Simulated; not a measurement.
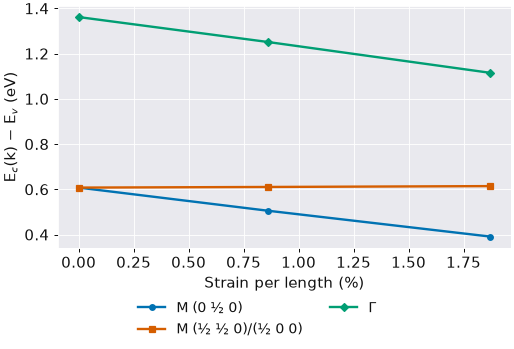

Lowest conduction level at each named k point, counted from the valence-band top at Γ.

System: hexagonal-diamond (lonsdaleite-type) Si, space group P6_3/mmc (No. 194), 4 atoms in the cell, relaxed with r2SCAN; unstrained, a = 3.832 Å, c = 6.341 Å (hexagonal axes). The cell is strained along x with the other two lengths held, and the atoms are relaxed again with r2SCAN. Points keep the names of the unstrained cell; those that the strain makes unlike carry their reduced coordinates. Computed with an electronic-structure code: r2SCAN, built-in PAW set, no spin polarisation, no spin-orbit coupling, 12×12×4 k mesh, 500 eV cutoff, fixed occupations.

Q: How does the strain split the M points of the conduction band?

A: Unstrained, the M points are equivalent. At +1.87 % the lowest conduction level is 0.39 eV at M (0 ½ 0) and 0.61 eV at M (½ ½ 0)/(½ 0 0) above the valence top, a splitting of 0.22 eV, or 119 meV for each 1 % of strain on average.

The values:
```csv
strain,M (0 ½ 0) (eV),M (½ ½ 0)/(½ 0 0) (eV),Γ (eV)
0 %,0.61,0.61,1.36
+0.86 %,0.51,0.61,1.25
+1.87 %,0.39,0.61,1.12
```

The strain splits the twofold valence top at Γ, and levels count from its highest part. The PAW data sets were made with another functional. LDA, GGA and most meta-GGA functionals understate gaps. The cell was built by a generator and needn't be a form met in nature.

Cost: 3 timed runs behind this (r2SCAN single point; inputs of 4 atoms) took 3.3 to 6.4 s of wall time each, on 4 threads of Arm Neoverse V1 (where recorded). Some hosts were shared, so the times are rough. The program was a development build.
